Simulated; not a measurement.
# Density-of-states calculation of SiC

The run: density-of-states calculation of SiC (P1, 20 atoms in the cell). Method and program: DFT PBE, scalar-relativistic, plane waves, PAW, no spin polarisation.

The structure was built on a prototype by a generator; it need not be a known phase. It belongs to a series of runs on one base structure; here: elements placed on the diamond lattice at random, relaxed. Figures and captions count atoms from 1; the log counts them from 0 in places.

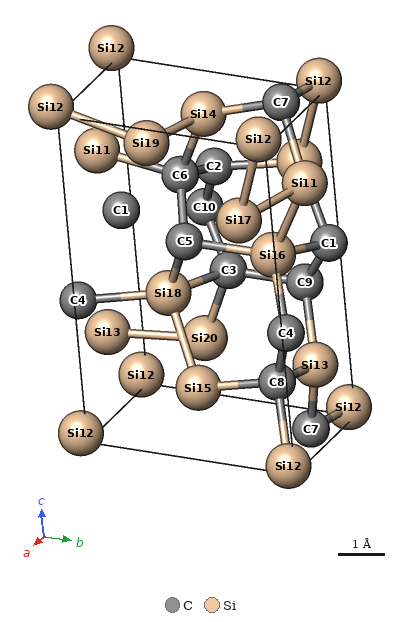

Figure 1. The structure (ball-and-stick view of the cell of the calculation, seen slightly off an axis; atoms are numbered from 1 in the order of the input).

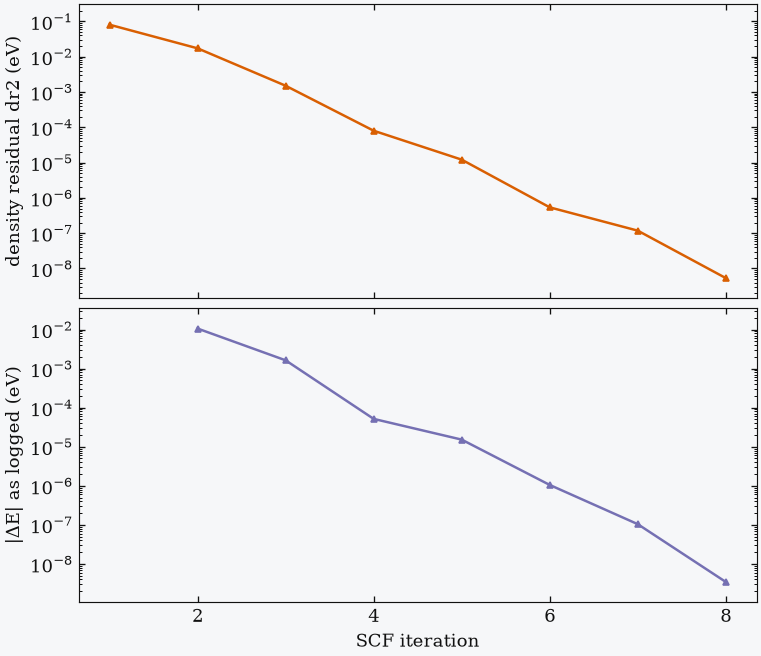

Figure 2. Convergence of the self-consistent field: density residual dr2 and size of the energy change against the SCF iteration. The residual falls at every step.

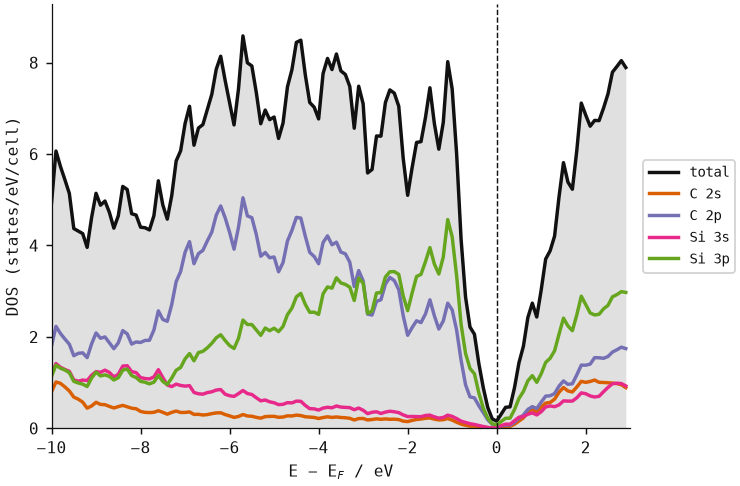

Figure 3. Density of states (projected on Löwdin-orthogonalised atomic shells), with energies from the Fermi level.

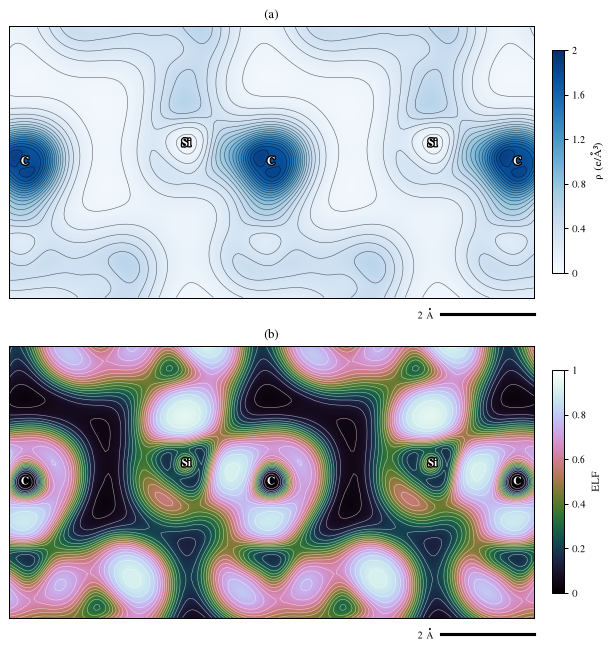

Figure 4. (a) valence pseudo-density; (b) electron localisation function on the (001) plane of the conventional cell. The plane passes through C and Si nuclei. Away from the nuclei the density in this plane falls to 0.06 e/Å³ at its lowest. The fields are those of the smooth PAW valence density.

These pictures come from the run below.

Input
```yaml
crystal:
  lattice:
    - [2.211461, 2.22628, 4.255577]
    - [-2.275932, -2.264302, 4.306892]
    - [6.835941, -4.620921, 2.111343]
  atoms:
    - { symbol: C, position: [0.1899877188, 0.0096949312, 0.5659296234] }
    - { symbol: C, position: [0.1553472012, 0.472646414, 0.7402488056] }
    - { symbol: C, position: [0.2423567157, 0.5238660987, 0.4432046027] }
    - { symbol: C, position: [0.8281525413, 0.9646443092, 0.4002752709] }
    - { symbol: C, position: [0.713990865, 0.473166017, 0.6108755117] }
    - { symbol: C, position: [0.4635210557, 0.4012888303, 0.763474996] }
    - { symbol: C, position: [0.3835113081, 0.9011051329, 0.0207579196] }
    - { symbol: C, position: [0.7877242108, 0.8866991736, 0.2357552242] }
    - { symbol: C, position: [0.143613716, 0.8593343747, 0.4220962148] }
    - { symbol: C, position: [0.0695724767, 0.3800589897, 0.5918910154] }
    - { symbol: Si, position: [0.5599633661, 0.0373504264, 0.818346201] }
    - { symbol: Si, position: [0.0128777434, 0.9772254893, 0.0277635194] }
    - { symbol: Si, position: [0.4135919458, 0.9608031623, 0.2284243681] }
    - { symbol: Si, position: [0.4736001045, 0.5459276473, 0.9657435267] }
    - { symbol: Si, position: [0.8755295563, 0.5278372737, 0.197410601] }
    - { symbol: Si, position: [0.5683378071, 0.8527730051, 0.5820587391] }
    - { symbol: Si, position: [0.0233143927, 0.8478547893, 0.7683797458] }
    - { symbol: Si, position: [0.6476386915, 0.3501304508, 0.4292304968] }
    - { symbol: Si, position: [0.9190856087, 0.3971004605, 0.9416952786] }
    - { symbol: Si, position: [0.295417873, 0.3946781472, 0.2320711936] }
basis:
  ecutwfc: 420
kpoints:
  mp_grid: { grid: [7, 7, 4] }
hamiltonian:
  xc: pbe
scf:
  occupations: { method: gaussian, width: 0.1 }
  n_extra_bands: 10
output:
  forces: true
  stress: true
  eigenvalues: true
  populations: true
  dos:
    method: { smearing: { sigma: 0.1, scheme: gaussian } }
    projected: true
    de: 0.02
  write_density: true
  write_potential: true
  elf: true
  volumetric_format: npy
```

Launch command:
```bash
dft run input.yaml --threads 4 --pin off --max-ram 9216MiB --backend cpu --events-out ev --progress --plain --runs-dir out
```

The program's output
```
scf.n_extra_bands = 10 over 40 filled bands (N_el = 80.0): the run solves 50 bands
Engine: dft, aarch64-unknown-linux-gnu
Pseudopotentials: kind: paw
Pseudopotential: C, paw, valence charge 4, recommended cutoff 420 eV (normal), C.paw
Pseudopotential: Si, paw, valence charge 4, recommended cutoff 420 eV (normal), Si.paw
Functional definition: PBE
  parameter kappa = 0.804
  parameter beta = 0.06672455060314922
  exchange = pbe_x(kappa = kappa, mu = beta*pi^2/3)
  correlation = pbe_c(beta = beta)
Crystal: 20 atoms, lattice volume = 220.309 Å³
Basis set: ecut = 420 eV, 4301 PW (Γ), exchange–correlation on 72×72×120 points (8 copies of the dense FFT grid, shifted against one another)
Bands: 50, of which v1, the nominal top of the filled ones, is band 40 counted from 1 (39 counted from 0)
Symmetry: 1 space group operations
Space group: P1 (ITA 1), of the structure as read, at distance tolerance 6.0e-5 Å
k-points: 99 of 196 (time reversal used)
Non-local potential: C, projectors of the file, l = 0: 2, l = 1: 2, l = 2: 1
Non-local potential: Si, projectors of the file, l = 0: 2, l = 1: 2, l = 2: 2
PAW form: soft (Blöchl's): semilocal exchange-correlation on the pseudo side does not see the compensation charge
PAW one-centre angular grid: C, 110 points (default); XC on 64 Gauss nodes
PAW one-centre angular grid: Si, 110 points (default); XC on 64 Gauss nodes
Initial density: superposition of atomic densities (neutral atoms: chi_scale 0, normalization atom), corrected by the library's trained network
Initial wavefunctions: pseudopotential atomic-orbital guess
Functional: x = pbe(κ = 0.804, μ = 0.2195149727645171), c = pbe(β = 0.06672455060314922)
SCF iter   1: F=—  HF=-8856.574781 eV  |F-HF|=—  |Δ(HF+E_count)|=         —  Δρ=5.52e-3  dr2=8.03e-2  ethr=1.77e-3  ⟨swp⟩=7.7  Hψ=24828  notcnv=0
preconditioner: auto → Resta (q_TF=auto, 2.304 Å⁻¹)  ε∞=6.5  [insulator: Δε(μ)=0.196 eV  Ē_g=9.559 eV  σ=0.100 eV  W_gap=0.83  n_scr=40 (ndim 8)  ℏωp=22.4 eV  f_vac=0.000  D(μ)=0.09/eV (n_scr^D=0)  ε∞_Penn≈6.5]
SCF iter   2: F=—  HF=-8856.564185 eV  |F-HF|=—  |Δ(HF+E_count)|=   1.06e-2  Δρ=2.91e-3  dr2=1.72e-2  ethr=1.00e-4  ⟨swp⟩=2.2  Hψ=7664  notcnv=0
SCF iter   3: F=—  HF=-8856.562555 eV  |F-HF|=—  |Δ(HF+E_count)|=   1.63e-3  Δρ=7.78e-4  dr2=1.50e-3  ethr=2.15e-5  ⟨swp⟩=2.4  Hψ=7580  notcnv=0
SCF iter   4: F=—  HF=-8856.562504 eV  |F-HF|=—  |Δ(HF+E_count)|=   5.16e-5  Δρ=1.88e-4  dr2=7.98e-5  ethr=1.88e-6  ⟨swp⟩=2.5  Hψ=8217  notcnv=0
SCF iter   5: F=—  HF=-8856.562488 eV  |F-HF|=—  |Δ(HF+E_count)|=   1.52e-5  Δρ=7.02e-5  dr2=1.21e-5  ethr=9.97e-8  ⟨swp⟩=2.2  Hψ=8281  notcnv=0
SCF iter   6: F=—  HF=-8856.562489 eV  |F-HF|=—  |Δ(HF+E_count)|=   1.05e-6  Δρ=1.62e-5  dr2=5.39e-7  ethr=1.52e-8  ⟨swp⟩=2.0  Hψ=7926  notcnv=0
SCF iter   7: F=—  HF=-8856.562489 eV  |F-HF|=—  |Δ(HF+E_count)|=   1.04e-7  Δρ=6.88e-6  dr2=1.18e-7  ethr=1.25e-10  ⟨swp⟩=17.2  Hψ=41558  notcnv=0
SCF iter   8: F=-8856.562489 eV  HF=-8856.562489 eV  |F-HF|=1.04e-10  |Δ(HF+E_count)|=   3.45e-9  Δρ=1.51e-6  dr2=5.35e-9  ethr=1.25e-10  ⟨swp⟩=9.0  Hψ=32765  notcnv=0
SCF 1 converged in 8 iterations: F = -8856.562489 eV  dr2 = 5.35e-9
  greatest PAW one-centre occupation: 0.653 electrons in one spin orbital (limit 2), on the C atom at site 6 (counted from 0), in its partial waves of l = 0
SCF converged after 8 iterations
Free energy (F): -8856.562489 eV
Harris-Foulkes:  -8856.562489 eV  (|F-HF|=1.04e-10)
Internal energy: -8856.561767 eV  (E = F + TS)
E sigma→0 (E₀):  -8856.562128 eV
Entropy (-TS):   -0.000722 eV (-0.036 meV/atom)
Fermi energy:    10.104641 eV
--- Per-component energies (eV) ---
  E_band       = 238.013428
  E_kinetic    = 1307.011633
  E_local      = -1287.889610  (includes V_loc(G=0)·N_el)
  E_nonlocal   = 523.988837
  E_hartree    = 427.274517
  E_xc         = -1039.517377
  E_vxc        = -1073.018256  (∫ρ·V_xc dr)
  E_paw        = -6116.778291  (= ΣΔE_a)
  E_vpaw       = -86.628565  (= ΣTr[D̂ρ^β])
  E_aug_tail   = 0.000128  (compensation charges beyond the density's cutoff)
  E_ewald      = -2670.651605
  E_smearing   = -0.000722  (= −TS)
  E_closure    = -0.000000  (closes the sum)
  Σ components = -8856.562489   (vs F -8856.562489, Δ=0.00e0)
--- Forces (eV/Å), atoms counted from 1 ---
  atom   1  C      0.01079881     0.01208162    -0.02204884
  atom   2  C     -0.01970729     0.00607676    -0.01986521
  atom   3  C      0.03955883     0.00930156    -0.01783220
  atom   4  C     -0.01602326    -0.00576680     0.00060112
  atom   5  C     -0.01916967    -0.00731692    -0.01913629
  atom   6  C      0.00433794     0.00218567     0.01908252
  atom   7  C     -0.00412158     0.00786922     0.00943063
  atom   8  C     -0.00661857    -0.01731559     0.01167388
  atom   9  C     -0.00387749    -0.01148044     0.02756892
  atom  10  C      0.00090722     0.00079423     0.03863322
  atom  11  Si     0.00664942    -0.00525053    -0.00387763
  atom  12  Si     0.00100149    -0.00113220     0.00871250
  atom  13  Si    -0.00445419     0.00213205    -0.00683782
  atom  14  Si    -0.00034289     0.00433093    -0.01051702
  atom  15  Si    -0.00526303     0.00250879    -0.00664452
  atom  16  Si     0.00742194    -0.00349360    -0.00077473
  atom  17  Si    -0.00461182    -0.00347565     0.00009374
  atom  18  Si     0.00063549     0.00613293    -0.00399562
  atom  19  Si     0.01722026     0.00500870    -0.00144499
  atom  20  Si    -0.00433958    -0.00321691    -0.00281999
  max |Σ_I F_I| component: 2.62e-5 eV/Å
--- Stress (GPa, compression-positive) ---
       -0.012933       0.041567      -0.015450
        0.041567       0.006226       0.011593
       -0.015452       0.011593       0.026781
  P = ⅓ Tr σ = 0.0067 GPa (0.067 kbar)
--- Band table (eV; the first three rows and the last of 99) ---
  k-point 0: bands = ["-7.1812", "-5.6168", "-4.8264", "-3.6139", "-3.3211", "-2.7879", "-2.0388", "-1.3341", "-0.4928", "-0.1650", "0.0111", "0.3777", "1.0770", "1.3016", "1.9221", "2.0789", "2.2695", "2.8679", "2.9369", "3.4170", "3.6810", "4.0457", "4.3791", "4.6080", "4.7189", "4.7900", "5.1070", "5.6149", "6.0655", "6.2964", "6.6501", "6.9940", "7.3808", "7.8838", "8.1396", "8.5956", "8.9201", "9.3243", "9.3900", "10.0399", "10.8445", "11.2208", "11.7507", "12.2317", "12.3247", "12.6811", "13.2663", "13.6096", "13.6588", "13.7302"]
  k-point 1: bands = ["-7.1435", "-5.8258", "-4.5540", "-3.8115", "-3.1240", "-2.8079", "-2.0402", "-1.4305", "-0.4560", "-0.1354", "0.1394", "0.3883", "0.9183", "1.2998", "1.7503", "1.9706", "2.2164", "2.8138", "3.1295", "3.4288", "3.6134", "3.7652", "4.1758", "4.4211", "4.9246", "5.1983", "5.5159", "5.7505", "6.2310", "6.4971", "6.8549", "7.1063", "7.4071", "7.7085", "8.0412", "8.4817", "8.6812", "9.0531", "9.3534", "9.9898", "10.7054", "10.8311", "11.6331", "12.0865", "12.4434", "12.7193", "13.1586", "13.4411", "13.5971", "13.7237"]
  k-point 2: bands = ["-7.1003", "-5.9872", "-4.1907", "-4.0995", "-2.9315", "-2.8716", "-2.0345", "-1.5223", "-0.4356", "-0.0099", "0.1882", "0.3688", "0.6602", "1.3889", "1.6067", "2.0932", "2.3352", "2.5921", "3.0017", "3.1787", "3.5239", "3.6180", "4.2411", "4.5056", "5.2961", "5.4972", "5.7575", "6.0360", "6.2517", "6.5271", "6.8555", "7.1823", "7.3928", "7.9264", "8.0161", "8.2720", "8.5267", "8.8016", "9.2899", "9.7644", "10.2655", "10.6641", "11.6799", "11.9804", "12.2636", "12.9483", "13.1457", "13.3621", "13.4480", "13.6007"]
  k-point 98: bands = ["-6.4194", "-5.7221", "-5.0688", "-4.3411", "-3.8729", "-3.0999", "-2.3353", "-1.3974", "-0.6084", "-0.1005", "0.4476", "0.5690", "1.4029", "1.5076", "1.7951", "2.5494", "3.0559", "3.1906", "3.4171", "3.6303", "3.8787", "3.9910", "4.3813", "4.6370", "4.9737", "5.3975", "5.5939", "5.7667", "6.0629", "6.2151", "6.5806", "6.9170", "7.1182", "7.3569", "7.6383", "7.7876", "8.1888", "8.5747", "8.9214", "9.1880", "10.9679", "11.5963", "12.0288", "12.4909", "12.8808", "13.0755", "13.1717", "13.4017", "13.6331", "13.9628"]
--- Löwdin populations: 20 sites ---
  site symbol       q [e]
     0      C      4.4379
     1      C      4.4035
     2      C      4.3888
     3      C      4.3826
     4      C      4.4296
     5      C      4.3970
     6      C      4.9011
     7      C      4.6382
     8      C      4.1756
     9      C      3.9573
    10     Si      3.5283
    11     Si      3.4612
    12     Si      3.2384
    13     Si      3.4711
    14     Si      3.7816
    15     Si      3.2867
    16     Si      3.5252
    17     Si      3.2711
    18     Si      3.7810
    19     Si      3.8009
  spilling = 0.009284 (of n_electrons = 80.000000)
```

File populations.tsv
```
# site	symbol	l	j	q
# orbitals = lowdin
# n_electrons = 80.000000
# spilling = 0.009284
0	C	0_2S	-	1.182481
0	C	1_2P	-	3.255397
1	C	0_2S	-	1.105132
1	C	1_2P	-	3.298383
2	C	0_2S	-	1.137894
2	C	1_2P	-	3.250937
3	C	0_2S	-	1.099349
3	C	1_2P	-	3.283250
4	C	0_2S	-	1.140146
4	C	1_2P	-	3.289503
5	C	0_2S	-	1.128646
5	C	1_2P	-	3.268380
6	C	0_2S	-	1.177304
6	C	1_2P	-	3.723836
7	C	0_2S	-	1.120572
7	C	1_2P	-	3.517656
8	C	0_2S	-	1.102739
8	C	1_2P	-	3.072864
9	C	0_2S	-	1.098321
9	C	1_2P	-	2.859004
10	Si	0_3S	-	1.038630
10	Si	1_3P	-	2.489696
11	Si	0_3S	-	1.044092
11	Si	1_3P	-	2.417106
12	Si	0_3S	-	0.998915
12	Si	1_3P	-	2.239461
13	Si	0_3S	-	1.056938
13	Si	1_3P	-	2.414181
14	Si	0_3S	-	1.079872
14	Si	1_3P	-	2.701686
15	Si	0_3S	-	1.037804
15	Si	1_3P	-	2.248910
16	Si	0_3S	-	1.080488
16	Si	1_3P	-	2.444738
17	Si	0_3S	-	1.056100
17	Si	1_3P	-	2.214977
18	Si	0_3S	-	1.083505
18	Si	1_3P	-	2.697497
19	Si	0_3S	-	1.091169
19	Si	1_3P	-	2.709752
```

Results in brief

```tsv
quantity	value
outcome	converged
space group (tolerance 0.01 Å)	P1 (1)
electrons treated	80
free energy	−8856.5625 eV
Fermi energy	10.105 eV
gap on the k-point mesh	0.15 eV
pressure	0.01 GPa
largest force (length of the vector)	0.044 eV/Å
hardware	4 threads of Arm Neoverse N1, 98 GiB of memory available, shared host
wall time	97 s (CPU time 6.4 min)
peak memory	1.1 GiB
```
